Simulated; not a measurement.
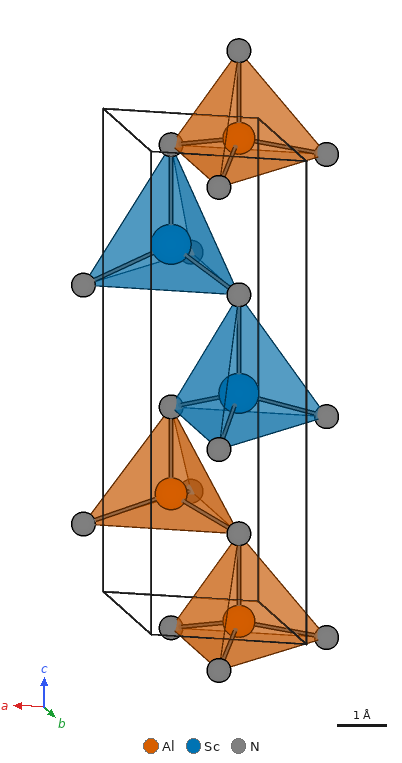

An orthographic polyhedral view of the structure, from a general direction. The edges of the conventional unit cell are marked. Some atoms of the next cells are drawn as well.

ScAlN₂, space group P3m1 (No. 156), a = 3.30 Å, b = 3.30 Å, c = 10.44 Å, α = 90.00°, β = 90.00°, γ = 120.00°.

Level of theory and settings: DFT, HSE06, plane waves, PAW, a kinetic-energy cutoff of 420 eV, a 6×6×2 grid in reciprocal space, no spin polarisation.

Metal or not?

An insulator at this level, with a gap of 4.39 eV, indirect, though the smallest direct gap is only 3 meV larger.

Would the cell expand or shrink if it could?

The computed pressure is -0.7 GPa (stretched: it would shrink).

The structure was taken from a structure type filled with these elements by a generator (whether the compound takes this form wasn't checked). Earlier steps of the study, as a rule a relaxation of our own, may have changed the cell and positions, so they can lie some per cent off the listed ones. The program was used for an electronic-structure calculation on it.

Time and hardware: the HSE06 single point behind this (8 atoms in its input) took 63 s on 4 threads of Arm Neoverse V2, with a peak memory of 1.9 GiB. Command: `dft run input.yaml --threads 4 --pin off --max-ram 6451MiB --backend cpu --events-out ev --progress --plain --runs-dir out`. The host was shared, and the program was a development build.
